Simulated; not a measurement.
## Nudged elastic band, with input and output: Si (part 3 of 3)

The same run, continued: Si (defect cell, 17 atoms in the cell); DFT PBE-D3(BJ), scalar-relativistic, plane waves, PAW, PAW set soft_1, no spin polarisation; cutoff 420 eV, 2×2×2 k-mesh, Gaussian smearing of 0.02 eV. It belongs to a series of runs on one base structure; here: band between the two ends.

Geometry of the input (Å; fractional positions):
```
0.0000  5.4300  5.4300
5.4300  0.0000  5.4300
5.4300  5.4300  0.0000
Si 0.0007  0.0003  0.0000
Si 0.1251  0.1250  0.1249
Si 0.0004  0.0000  0.4988
Si 0.1222  0.1216  0.6278
Si 0.0004  0.4989  -0.0002
Si 0.1222  0.6280  0.1213
Si -0.0063  0.5019  0.5017
Si 0.1218  0.6279  0.6277
Si 0.4990  0.0002  -0.0001
Si 0.6285  0.1216  0.1213
Si 0.5024  -0.0071  0.5017
Si 0.6281  0.1215  0.6277
Si 0.5024  0.5020  -0.0074
Si 0.6281  0.6279  0.1212
Si 0.5019  0.5015  0.5013
Si 0.6250  0.6243  0.6240
Si 0.3751  0.3742  0.3739
```

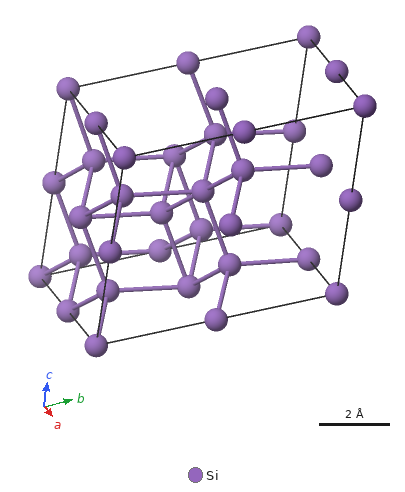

*The input geometry (ball-and-stick view of the cell of the calculation, seen slightly off an axis). An atom can appear more than once, as a periodic image.*

Output, continued
```
  k-point 1: bands = ["-5.3255", "-4.5943", "-3.2083", "-3.0159", "-2.7784", "-2.6082", "-2.5760", "-2.5004", "-0.3698", "-0.2628", "0.1205", "0.1958", "0.3381", "0.3864", "1.4618", "2.4066", "2.4333", "2.7406", "2.7924", "3.1215", "3.1708", "3.1954", "4.1149", "4.1533", "4.2985", "4.3890", "4.4977", "4.5567", "5.6942", "5.7527", "5.7821", "5.8282", "6.3208", "6.8664", "7.4511", "7.8199", "8.1203", "8.2922", "8.5265", "8.5879", "9.6609", "9.6843", "9.8503", "9.8954", "9.9184", "10.5435", "10.7257", "10.7355", "10.7778", "11.2173", "11.3919"]
  k-point 2: bands = ["-5.3280", "-4.5882", "-3.2072", "-3.0237", "-2.7736", "-2.6149", "-2.5726", "-2.5022", "-0.3681", "-0.2671", "0.1224", "0.2090", "0.3299", "0.3866", "1.4701", "2.4089", "2.4429", "2.7383", "2.7763", "3.1260", "3.1646", "3.1886", "4.1056", "4.1575", "4.3005", "4.3962", "4.5042", "4.5577", "5.6895", "5.7444", "5.7915", "5.8165", "6.3234", "6.8560", "7.4554", "7.8156", "8.1310", "8.2949", "8.5256", "8.5863", "9.6647", "9.6765", "9.8582", "9.9009", "9.9148", "10.5430", "10.7271", "10.7577", "10.7829", "11.2156", "11.3895"]
  k-point 7: bands = ["-5.4068", "-4.4603", "-3.0018", "-2.9801", "-2.9588", "-2.5983", "-2.5387", "-2.5349", "-1.1309", "0.0038", "0.1489", "0.1915", "0.3236", "0.3371", "2.3391", "2.4252", "2.7809", "2.9617", "2.9800", "2.9882", "3.0772", "3.0865", "3.5048", "3.5258", "4.4193", "4.4302", "4.5943", "4.7293", "5.7008", "5.7527", "5.8030", "5.9050", "5.9098", "7.1488", "7.5939", "7.6565", "8.3827", "8.3980", "8.4226", "8.6210", "8.7925", "8.8011", "9.0462", "10.2281", "10.2340", "10.6508", "11.0071", "11.0215", "11.2546", "11.2685", "11.5845"]
this run last wrote the band of iteration 8 to [file]
--- NEB band (7 images, 8 band iterations, 537 SCF iterations) ---
  forward barrier  = 0.303643 eV
  backward barrier = 0.303745 eV
  lagrangian_above_aufbau_ev (what the smearing adds, to first order; not taken off the barriers): saddle image -0.001409 eV, end points -0.003837 and -0.003759 eV
  climbing image's point = of a kind that is not told: the force calls were inconclusive, a negative curvature could not be distinguished from the path's own, the only one lies far off the path, or fixed occupations may fill a level only in part (lowest curvatures found: -0.14 and 0.16 eV/Å²)
  energies are F+E_penalty+E_count in eV, relative to image 0
  image     s (Å)  Δ vs image 0  max|band force component| (eV/Å)
      0    0.0000      0.000000                                 —
      1    0.6792      0.170519                          1.006e-2
      2    1.1482      0.281032                          1.317e-2
  *   3    1.5891      0.303643                          1.494e-2
      4    2.0763      0.286738                          1.305e-2
      5    2.5864      0.182789                          1.174e-2
      6    3.3013     -0.000102                                 —
  climbing-image geometry (image 3):
  cell:  # Å, volume = 320.2060 Å³
    - [0.0, 5.43, 5.43]
    - [5.43, 0.0, 5.43]
    - [5.43, 5.43, 0.0]
  atoms:
    - { symbol: Si, position: [0.015378932867136996, 0.016142719346486808, 0.01659838085843596] }
    - { symbol: Si, position: [0.14199735791655174, 0.14158746754387028, 0.14072240238215247] }
    - { symbol: Si, position: [-0.0009738275090050768, -0.0011905130885867315, 0.5101323392189633] }
    - { symbol: Si, position: [0.11572928887204095, 0.11471618381637608, 0.6493056730079095] }
    - { symbol: Si, position: [-0.0009264689656266478, 0.5110887622838235, -0.0013240887122999423] }
    - { symbol: Si, position: [0.1178672971595725, 0.6483830882190602, 0.11446537428041009] }
    - { symbol: Si, position: [-0.025396670504851837, 0.5083621298251968, 0.5095761376515278] }
    - { symbol: Si, position: [0.1114693205981232, 0.626734747999479, 0.626544100819173] }
    - { symbol: Si, position: [0.5116575983015551, -0.0009404689102407993, -0.0010665215046143928] }
    - { symbol: Si, position: [0.6472575279910462, 0.11806823045463727, 0.11626693785906533] }
    - { symbol: Si, position: [0.50811816925241, -0.026771817922277896, 0.5123995843615993] }
    - { symbol: Si, position: [0.6268481123369608, 0.11217465434559082, 0.6267631481294065] }
    - { symbol: Si, position: [0.5102609005297428, 0.5125006874797272, -0.028015544259181846] }
    - { symbol: Si, position: [0.6269752766187157, 0.6269327255515821, 0.11274308628368535] }
    - { symbol: Si, position: [0.48043311808032274, 0.48105282113293846, 0.48143547276436965] }
    - { symbol: Si, position: [0.6074824233421279, 0.6068721925029317, 0.6060783010476891] }
    - { symbol: Si, position: [0.31564315311317687, 0.3148079544194055, 0.3147450008117096] }
```

The last band as extended XYZ (Å, eV, eV/Å)
```
17
Lattice="0.0000 5.4300 5.4300 5.4300 0.0000 5.4300 5.4300 5.4300 0.0000" Properties=species:S:1:pos:R:3:forces:R:3 image=0 energy=-10810.20146
Si    0.0019    0.0042    0.0058    0.0134   0.0144   0.0134
Si    1.3569    1.3572    1.3579   -0.0028  -0.0012  -0.0001
Si    2.7087    2.7105    0.0023   -0.0110  -0.0174   0.0227
Si    4.0693    4.0722    1.3240   -0.0023  -0.0059   0.0109
Si    2.7082    0.0014    2.7113   -0.0091   0.0216  -0.0184
Si    4.0690    1.3221    4.0737   -0.0004   0.0134  -0.0072
Si    5.4494    2.6896    2.6910    0.0009  -0.0030   0.0001
Si    6.8175    4.0699    4.0709   -0.0278  -0.0015  -0.0004
Si    0.0004    2.7088    2.7103    0.0179  -0.0128  -0.0159
Si    1.3187    4.0711    4.0729    0.0220  -0.0009  -0.0042
Si    2.6858    5.4526    2.6895   -0.0057  -0.0023   0.0038
Si    4.0678    6.8187    4.0700   -0.0015  -0.0183   0.0024
Si    2.6855    2.6879    5.4541   -0.0046   0.0015  -0.0015
Si    4.0674    4.0685    6.8200    0.0003   0.0031  -0.0155
Si    5.4452    5.4471    5.4485    0.0105   0.0098   0.0104
Si    6.7782    6.7823    6.7839   -0.0027  -0.0013   0.0004
Si    4.0623    4.0669    4.0689    0.0028   0.0010  -0.0010
17
Lattice="0.0000 5.4300 5.4300 5.4300 0.0000 5.4300 5.4300 5.4300 0.0000" Properties=species:S:1:pos:R:3:forces:R:3 image=1 energy=-10810.03094
Si    0.0994    0.1033    0.1007   -0.0496  -0.0516  -0.0418
Si    1.4527    1.4546    1.4565   -0.0483  -0.0464  -0.0576
Si    2.7609    2.7599    0.0118   -0.0214  -0.0221  -0.0296
Si    4.1301    4.1283    1.3121   -0.0265  -0.0171  -0.0319
Si    2.7636    0.0193    2.7675   -0.0277  -0.0273  -0.0251
Si    4.1284    1.3236    4.1335   -0.0175  -0.0416  -0.0207
Si    5.5289    2.6429    2.6302   -0.1209  -0.0004   0.0199
Si    6.8380    4.0384    4.0349   -0.0399   0.0044   0.0007
Si    0.0107    2.7610    2.7654   -0.0322  -0.0248  -0.0214
Si    1.3127    4.1275    4.1338   -0.0335  -0.0130  -0.0256
Si    2.6340    5.5146    2.6344    0.0068  -0.1068   0.0073
Si    4.0294    6.8313    4.0312    0.0041  -0.0434   0.0046
Si    2.6304    2.6444    5.5379    0.0214   0.0009  -0.1283
Si    4.0362    4.0420    6.8437   -0.0019   0.0014  -0.0415
Si    5.2661    5.2674    5.2675    0.1027   0.0987   0.1042
Si    6.6183    6.6134    6.6214    0.0626   0.0662   0.0626
Si    3.8399    3.8325    3.8437    0.2216   0.2228   0.2242
17
Lattice="0.0000 5.4300 5.4300 5.4300 0.0000 5.4300 5.4300 5.4300 0.0000" Properties=species:S:1:pos:R:3:forces:R:3 image=2 energy=-10809.92043
Si    0.1278    0.1343    0.1262   -0.0120  -0.0132  -0.0104
Si    1.4821    1.4780    1.4861   -0.0090  -0.0110  -0.0100
Si    2.7689    2.7689    0.0307    0.0052   0.0055  -0.0035
Si    4.1431    4.1327    1.3286   -0.0034   0.0035   0.0191
Si    2.7763    0.0332    2.7795    0.0075  -0.0082   0.0047
Si    4.1330    1.3505    4.1407   -0.0037   0.0189  -0.0031
Si    5.6202    2.6314    2.5966    0.0048   0.0054  -0.0084
Si    6.8613    4.0211    4.0205    0.0011   0.0025   0.0007
Si    0.0297    2.7711    2.7732   -0.0031   0.0079   0.0059
Si    1.3340    4.1301    4.1455    0.0164   0.0041  -0.0004
Si    2.6196    5.5927    2.6089   -0.0017  -0.0071  -0.0022
Si    4.0129    6.8573    4.0141   -0.0031  -0.0018  -0.0019
Si    2.6012    2.6286    5.6371   -0.0054   0.0063   0.0046
Si    4.0245    4.0272    6.8663   -0.0053  -0.0016  -0.0010
Si    5.1625    5.1657    5.1620   -0.0058  -0.0096  -0.0087
Si    6.5503    6.5433    6.5535   -0.0081  -0.0064  -0.0069
Si    3.6199    3.6119    3.6278    0.0257   0.0046   0.0216
17
Lattice="0.0000 5.4300 5.4300 5.4300 0.0000 5.4300 5.4300 5.4300 0.0000" Properties=species:S:1:pos:R:3:forces:R:3 image=3 energy=-10809.89782
Si    0.1778    0.1736    0.1712    0.0074   0.0093   0.0081
Si    1.5329    1.5352    1.5399   -0.0011   0.0052   0.0017
Si    2.7636    2.7647   -0.0118    0.0076  -0.0023  -0.0066
Si    4.1486    4.1541    1.2513   -0.0133  -0.0126   0.0072
Si    2.7680   -0.0122    2.7702    0.0034  -0.0061   0.0001
Si    4.1423    1.2616    4.1607   -0.0062   0.0019  -0.0138
Si    5.5274    2.6291    2.6225    0.0056  -0.0018   0.0012
Si    6.8053    4.0074    4.0084    0.0062   0.0025   0.0017
Si   -0.0109    2.7725    2.7732   -0.0074   0.0003   0.0027
Si    1.2724    4.1459    4.1557   -0.0025  -0.0042  -0.0144
Si    2.6370    5.5414    2.6137   -0.0052   0.0004   0.0137
Si    4.0124    6.8071    4.0129    0.0037   0.0087   0.0000
Si    2.6308    2.6186    5.5536    0.0014   0.0111  -0.0040
Si    4.0164    4.0167    6.8087    0.0042  -0.0024   0.0085
Si    5.2263    5.2229    5.2209   -0.0126  -0.0041  -0.0068
Si    6.5863    6.5896    6.5939   -0.0067  -0.0024  -0.0018
Si    3.4185    3.4230    3.4234    0.0155  -0.0036   0.0025
17
Lattice="0.0000 5.4300 5.4300 5.4300 0.0000 5.4300 5.4300 5.4300 0.0000" Properties=species:S:1:pos:R:3:forces:R:3 image=4 energy=-10809.91472
Si    0.2329    0.2317    0.2316   -0.0107  -0.0080  -0.0086
Si    1.6216    1.6221    1.6220    0.0007   0.0033   0.0023
Si    2.7642    2.7650   -0.0739    0.0059   0.0010  -0.0109
Si    4.1621    4.1590    1.1823   -0.0013   0.0015  -0.0019
Si    2.7633   -0.0742    2.7649    0.0075  -0.0109   0.0030
Si    4.1614    1.1822    4.1588   -0.0003  -0.0059   0.0007
Si    5.4585    2.6355    2.6372    0.0030   0.0126   0.0062
Si    6.7566    4.0018    4.0023    0.0038  -0.0094  -0.0078
Si   -0.0753    2.7638    2.7649   -0.0085   0.0048   0.0064
Si    1.1825    4.1584    4.1612   -0.0004  -0.0029  -0.0054
Si    2.6389    5.4567    2.6387    0.0052   0.0003   0.0066
Si    4.0020    6.7565    4.0038   -0.0025   0.0102  -0.0072
Si    2.6396    2.6354    5.4563    0.0033   0.0133   0.0023
Si    4.0006    4.0015    6.7578   -0.0019  -0.0074   0.0090
Si    5.2818    5.2808    5.2835    0.0026   0.0041  -0.0002
Si    6.6413    6.6370    6.6385   -0.0066   0.0029   0.0032
Si    3.2109    3.2115    3.2096    0.0000  -0.0096   0.0022
17
Lattice="0.0000 5.4300 5.4300 5.4300 0.0000 5.4300 5.4300 5.4300 0.0000" Properties=species:S:1:pos:R:3:forces:R:3 image=5 energy=-10810.01867
Si    0.1709    0.1673    0.1662   -0.0572  -0.0528  -0.0529
Si    1.5220    1.5203    1.5198   -0.0967  -0.0967  -0.0958
Si    2.7506    2.7508   -0.0524   -0.0002  -0.0037   0.0370
Si    4.1504    4.1492    1.2579    0.0037   0.0021   0.0915
Si    2.7485   -0.0534    2.7502    0.0019   0.0367  -0.0026
Si    4.1474    1.2565    4.1495    0.0025   0.0943  -0.0003
Si    5.4732    2.6460    2.6485    0.0249   0.0258   0.0233
Si    6.7711    4.0152    4.0166    0.0278   0.0305   0.0294
Si   -0.0507    2.7486    2.7498    0.0356  -0.0010  -0.0024
Si    1.2604    4.1468    4.1478    0.0990  -0.0008  -0.0003
Si    2.6504    5.4719    2.6486    0.0237   0.0273   0.0257
Si    4.0175    6.7721    4.0174    0.0308   0.0256   0.0281
Si    2.6494    2.6473    5.4720    0.0243   0.0273   0.0290
Si    4.0167    4.0155    6.7732    0.0303   0.0294   0.0255
Si    5.3191    5.3178    5.3195    0.0532   0.0567   0.0581
Si    6.6741    6.6710    6.6726    0.0483   0.0495   0.0480
Si    2.9596    2.9556    2.9536   -0.2518  -0.2500  -0.2412
17
Lattice="0.0000 5.4300 5.4300 5.4300 0.0000 5.4300 5.4300 5.4300 0.0000" Properties=species:S:1:pos:R:3:forces:R:3 image=6 energy=-10810.20156
Si    0.0009    0.0017    0.0013   -0.0012  -0.0003  -0.0003
Si    1.3384    1.3333    1.3347   -0.0103  -0.0065  -0.0074
Si    2.7160    2.7130   -0.0363    0.0017  -0.0112   0.0070
Si    4.0958    4.0937    1.3309    0.0010   0.0028   0.0010
Si    2.7157   -0.0385    2.7135    0.0015   0.0094  -0.0086
Si    4.0949    1.3303    4.0930    0.0030  -0.0002   0.0047
Si    5.4613    2.7121    2.7124   -0.0016  -0.0116  -0.0092
Si    6.7807    4.0733    4.0749    0.0083   0.0068   0.0030
Si   -0.0311    2.7135    2.7142    0.0027  -0.0106  -0.0078
Si    1.3323    4.0957    4.0959    0.0045  -0.0032  -0.0034
Si    2.7144    5.4588    2.7132    0.0004  -0.0014  -0.0085
Si    4.0776    6.7786    4.0732    0.0031   0.0108   0.0155
Si    2.7141    2.7127    5.4589    0.0002  -0.0111  -0.0011
Si    4.0780    4.0719    6.7790    0.0003   0.0165   0.0103
Si    5.4298    5.4269    5.4277   -0.0004   0.0028   0.0022
Si    6.7835    6.7796    6.7804   -0.0128   0.0022  -0.0012
Si    2.7160    2.7151    2.7150   -0.0005   0.0048   0.0038
```

Summary

- outcome: converged
- highest image above the start: 0.304 eV
- highest image above the end: 0.304 eV
- electrons treated: 68
- wall time: 8.2 min
- peak memory: 0.81 GiB

Remarks

The k-point mesh may be coarse for a cell of this size, so the results may not be converged.

Hardware used: one thread of Arm Neoverse V1. The host was shared, and the program was a development build.
